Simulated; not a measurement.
**W: single-point calculation (part 2 of 2)**

Continued. System: W (slab, 7 atoms in the cell). Method: DFT, PBE, plane waves, PAW, no spin polarisation; cutoff 420 eV, 11×11×1 k-mesh, Fermi–Dirac smearing of 0.08 eV.

Geometry of the input (Å; fractional positions):
```
3.1834  0.0000  0.0000
0.0000  3.1834  0.0000
0.0000  0.0000  22.2362
W  0.0000  0.0000  0.2923
W  0.5000  0.5000  0.3559
W  0.0000  0.0000  0.4291
W  0.5000  0.5000  0.5000
W  0.0000  0.0000  0.5709
W  0.5000  0.5000  0.6441
W  0.0000  0.0000  0.7077
```

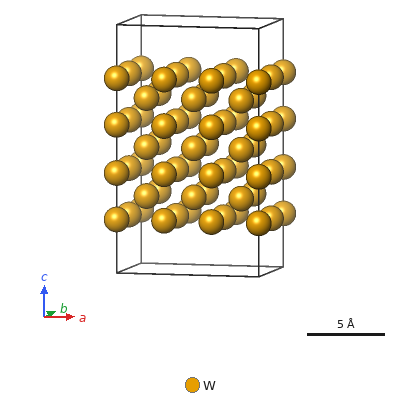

The input geometry (spheres-only view of the 3 × 2 repeat of the cell, with the vacuum cut short, seen slightly off an axis).

### Output, continued
```
  k-point 1: bands = ["-64.9384", "-64.9101", "-64.7250", "-64.7208", "-64.6746", "-64.5580", "-64.5578", "-29.4414", "-29.4275", "-29.3712", "-29.3583", "-29.2895", "-29.2505", "-29.1887", "-29.1675", "-29.0736", "-29.0699", "-29.0455", "-28.9483", "-28.7867", "-28.7489", "-28.6609", "-28.5755", "-28.5676", "-28.4618", "-28.4547", "-28.4500", "-28.4403", "0.2193", "1.2634", "2.7584", "3.7410", "3.9286", "4.1622", "4.2414", "4.8361", "5.0177", "5.3311", "6.5933", "7.6156", "7.6634", "7.7140", "7.8807", "7.9361", "8.2346", "8.5786", "8.6275", "8.7174", "8.8473", "8.9421", "9.0369", "9.5101", "9.7209", "9.7956", "9.9602", "10.4980", "10.8880", "11.1523", "11.3772"]
  k-point 2: bands = ["-64.9294", "-64.9057", "-64.7148", "-64.7116", "-64.6786", "-64.5664", "-64.5664", "-29.5215", "-29.5205", "-29.4267", "-29.3296", "-29.3092", "-29.2087", "-29.2002", "-29.1791", "-29.0821", "-29.0475", "-29.0412", "-28.9408", "-28.7758", "-28.7072", "-28.6878", "-28.6018", "-28.5509", "-28.5014", "-28.4936", "-28.4666", "-28.4425", "0.7620", "1.7083", "3.0051", "4.0573", "4.1527", "4.3058", "4.4668", "4.7812", "5.1704", "5.9413", "6.8099", "7.0188", "7.0710", "7.4365", "7.5818", "7.6438", "7.6655", "8.3984", "8.4507", "8.5735", "8.7384", "9.5263", "9.6053", "9.7721", "9.8785", "9.9984", "10.1389", "10.4952", "10.6645", "11.0831", "11.2134"]
  k-point 20: bands = ["-64.8883", "-64.8836", "-64.6874", "-64.6531", "-64.6529", "-64.6060", "-64.6060", "-29.7258", "-29.7127", "-29.5911", "-29.5903", "-29.4090", "-29.3656", "-29.2152", "-29.2108", "-29.1412", "-29.1339", "-28.9536", "-28.9474", "-28.9333", "-28.9082", "-28.8458", "-28.7379", "-28.7127", "-28.4896", "-28.4887", "-28.4670", "-28.4570", "3.3792", "3.5282", "4.3549", "4.6511", "5.4836", "5.7231", "5.7881", "5.8168", "5.8345", "6.1200", "6.3055", "6.3551", "6.7157", "6.7757", "6.8284", "7.3489", "7.4508", "8.4928", "8.5663", "10.5991", "10.6549", "10.6729", "10.7626", "10.9989", "11.0898", "11.3848", "11.6148", "11.7739", "12.1082", "12.2258", "12.2383"]
```

### File rho_z.tsv
```
# z_ang	rho[e/angstrom^3]
# format = dft-planar-average/11
# lattice	3.183418569	0.000000000	0.000000000
# lattice	0.000000000	3.183418569	0.000000000
# lattice	0.000000000	0.000000000	22.236200000
# sites	7
# site	74	0.000000000	0.000000000	6.499989886
# site	74	1.591709285	1.591709285	7.913631768
# site	74	0.000000000	0.000000000	9.540601849
# site	74	1.591709285	1.591709285	11.118099989
# site	74	0.000000000	0.000000000	12.695598120
# site	74	1.591709285	1.591709285	14.322568223
# site	74	0.000000000	0.000000000	15.736210114
0.000000	4.055786e-6
0.148241	-1.393743e-6
0.296483	4.352755e-6
0.444724	-7.878181e-7
0.592965	5.377558e-6
0.741207	6.953849e-7
0.889448	7.586679e-6
1.037689	3.757521e-6
1.185931	1.196897e-5
1.334172	9.759177e-6
1.482413	2.047418e-5
1.630655	2.146579e-5
1.778896	3.687596e-5
1.927137	4.400606e-5
2.075379	6.837952e-5
2.223620	8.746527e-5
2.371861	1.287444e-4
2.520103	1.705810e-4
2.668344	2.440859e-4
2.816585	3.297350e-4
2.964827	4.642990e-4
3.113068	6.333617e-4
3.261309	8.848215e-4
3.409551	1.214732e-3
3.557792	1.690002e-3
3.706033	2.328761e-3
3.854275	3.235615e-3
4.002516	4.470884e-3
4.150757	6.204233e-3
4.298999	8.576486e-3
4.447240	1.188149e-2
4.595481	1.640838e-2
4.743723	2.268085e-2
4.891964	3.132772e-2
5.040205	4.350712e-2
5.188447	6.096275e-2
5.336688	8.737968e-2
5.484929	1.304146e-1
5.633171	2.093939e-1
5.781412	3.516302e-1
5.929653	5.604081e-1
6.077895	7.892975e-1
6.226136	9.663350e-1
6.374377	1.059656e0
6.522619	1.093835e0
6.670860	1.086202e0
6.819101	1.016250e0
6.967343	8.873550e-1
7.115584	7.751009e-1
7.263825	7.669965e-1
7.412067	8.714400e-1
7.560308	1.007428e0
7.708549	1.088602e0
7.856791	1.106535e0
8.005032	1.094589e0
8.153273	1.044238e0
8.301515	9.190906e-1
8.449756	7.369453e-1
8.597997	5.789977e-1
8.746239	5.268781e-1
8.894480	6.075119e-1
9.042721	7.779528e-1
9.190963	9.514093e-1
9.339204	1.057058e0
9.487445	1.091785e0
9.635687	1.088292e0
9.783928	1.039935e0
9.932169	9.168731e-1
10.080411	7.430623e-1
10.228652	6.040516e-1
10.376893	5.806881e-1
10.525135	6.873385e-1
10.673376	8.612316e-1
10.821617	1.008730e0
10.969859	1.080199e0
11.118100	1.095726e0
11.266341	1.080199e0
11.414583	1.008730e0
11.562824	8.612315e-1
11.711065	6.873385e-1
11.859307	5.806881e-1
12.007548	6.040516e-1
12.155789	7.430623e-1
12.304031	9.168732e-1
12.452272	1.039935e0
12.600513	1.088292e0
12.748755	1.091785e0
12.896996	1.057058e0
13.045237	9.514093e-1
13.193479	7.779528e-1
13.341720	6.075119e-1
13.489961	5.268781e-1
13.638203	5.789977e-1
13.786444	7.369453e-1
13.934685	9.190907e-1
14.082927	1.044238e0
14.231168	1.094589e0
14.379409	1.106535e0
14.527651	1.088602e0
14.675892	1.007428e0
14.824133	8.714400e-1
14.972375	7.669965e-1
15.120616	7.751009e-1
15.268857	8.873549e-1
15.417099	1.016250e0
15.565340	1.086202e0
15.713581	1.093835e0
15.861823	1.059656e0
16.010064	9.663350e-1
16.158305	7.892975e-1
16.306547	5.604081e-1
16.454788	3.516301e-1
16.603029	2.093939e-1
16.751271	1.304146e-1
16.899512	8.737968e-2
17.047753	6.096276e-2
17.195995	4.350712e-2
17.344236	3.132773e-2
17.492477	2.268085e-2
17.640719	1.640838e-2
17.788960	1.188149e-2
17.937201	8.576487e-3
18.085443	6.204233e-3
18.233684	4.470883e-3
18.381925	3.235614e-3
18.530167	2.328761e-3
18.678408	1.690002e-3
18.826649	1.214731e-3
18.974891	8.848212e-4
19.123132	6.333614e-4
19.271373	4.642988e-4
19.419615	3.297348e-4
19.567856	2.440858e-4
19.716097	1.705809e-4
19.864339	1.287443e-4
20.012580	8.746523e-5
20.160821	6.837944e-5
20.309063	4.400599e-5
20.457304	3.687594e-5
20.605545	2.146580e-5
20.753787	2.047418e-5
20.902028	9.759149e-6
21.050269	1.196896e-5
21.198511	3.757525e-6
21.346752	7.586624e-6
21.494993	6.952705e-7
21.643235	5.377453e-6
21.791476	-7.878960e-7
21.939717	4.352669e-6
22.087959	-1.393821e-6
```

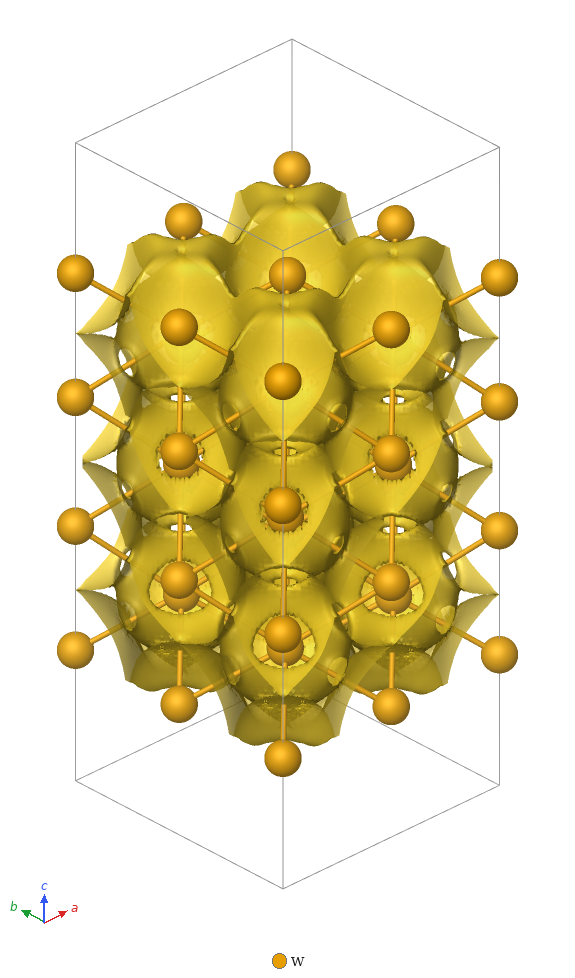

Isosurface of the ELF at 0.4 (yellow), seen at an oblique angle. Core shells and regions of very low density are left out. Sticks mark near contacts. The ELF exceeds this value in sheets that run through the cell in two directions, counted in one cell of 7 atoms. Counts are for one cell; the picture repeats the cell along the surface.  Values along some short contacts: W–W (2.75 Å): the ELF is about 0.40 at the midpoint, which marks metallic bonding. The plotted fields are those of the smooth pseudo-waves, so they aren't physical inside the PAW spheres.

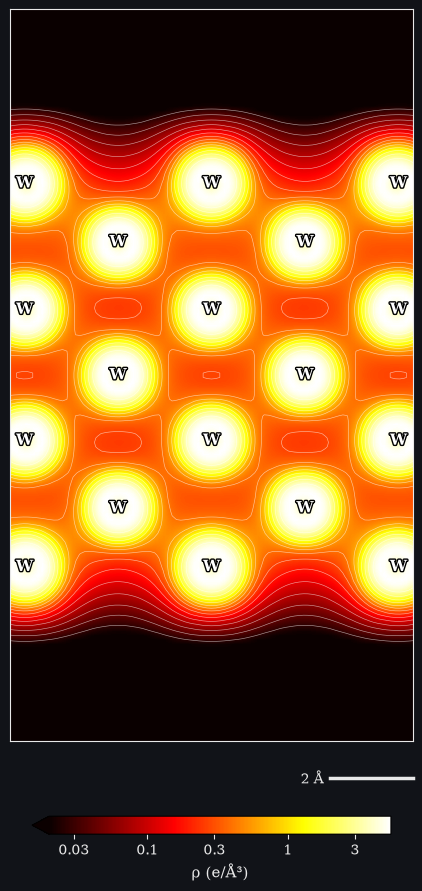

Valence charge density (pseudo) on the (11̄0) plane of the calculation cell, a cut from vacuum to vacuum. The section cuts through W sites. W–W (2.66 Å): the density is about 0.5 e/Å³ at the midpoint. W–W (2.75 Å): ρ at the midpoint is about 0.41 e/Å³. The density dies away to nearly zero in the vacuum.

### Results in brief

- outcome: converged
- electrons treated: 98
- free energy: −72688.7771 eV
- Fermi energy: 9.093 eV
- largest force (length of the vector): 0.004 eV/Å
- hardware: 3 threads of Arm Neoverse V2, 24 GiB of memory available, shared host
- wall time: 13 s (CPU time 37 s)
- peak memory: 0.63 GiB

Settings noted for this run: scf.algorithm = "density_mixing". Warnings of the run: the density in the vacuum is higher than it should be, so vacuum levels may be off; the exchange-correlation potential is rough where the density is thin. Spin–orbit coupling is left out, which matters for W.
